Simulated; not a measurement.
Si₃N₄

```
Si N
1.0
     4.13078    0.00000    0.00000
     0.00000    4.13078    0.00000
     0.00000    0.00000    4.13078
Si N
3 4
Cartesian
  0.0000 0.0000 2.0654
  2.0654 0.0000 0.0000
  0.0000 2.0654 0.0000
  0.9894 0.9894 3.1414
  3.1414 3.1414 3.1414
  0.9894 3.1414 0.9894
  3.1414 0.9894 0.9894
```

Space group P-43m; a generated structure, not necessarily the stable one.

The calculation used Kohn-Sham DFT of a periodic cell, PBE, built-in PAW.

In a PAW calculation such maps are meaningful between the atoms, not at the nuclei.

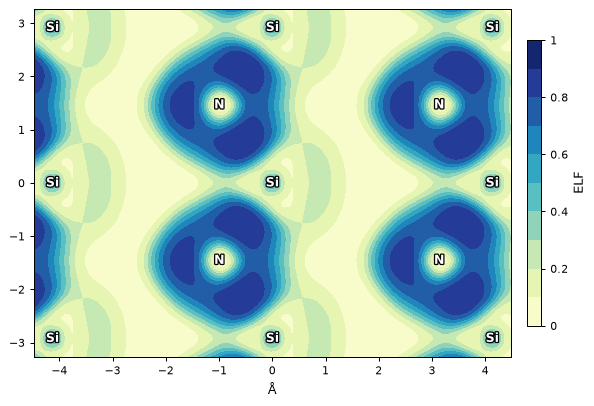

Figure 1. Electron localisation function on the (101) plane of the conventional cell.

### What do the fields say about this system?

Atoms in the plane: Si and N. Si–N (1.77 Å): the ELF peaks at about 0.90 between the atoms, as expected for a polar covalent bond.

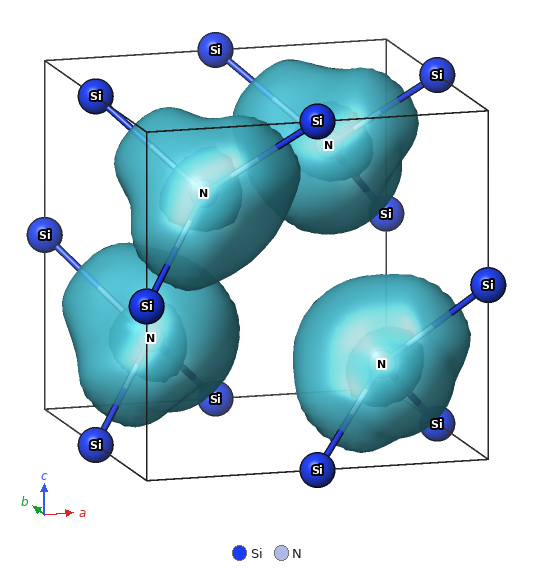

Figure 2. Isosurface of the electron localisation function at 0.7 (cyan), seen slightly off an axis. Core shells and regions of very low density are left out. Sticks mark near contacts.

### Identify the bonds, lone pairs and shells in this picture.

The ELF exceeds this value in four regions on N in which the atom's valence shell and bonds are merged, counted in one cell of 7 atoms. Any copies at cell faces, edges or corners count once.

### Metal or insulator at this level of theory?

It is gapped, with a Kohn–Sham gap of 2.7 eV on the k-point mesh (the band edges may lie off the mesh, which would make the gap smaller).

Cost: the PBE single point behind this (7 atoms in its input) took 3.1 s of wall time on 4 threads of Arm Neoverse V1, with a peak memory of 0.43 GiB. Command: `dft run input.yaml --threads 4 --pin off --max-ram 11264MiB --backend cpu --events-out ev --progress --plain --runs-dir out`. The host was shared with other jobs. The program was a development build.
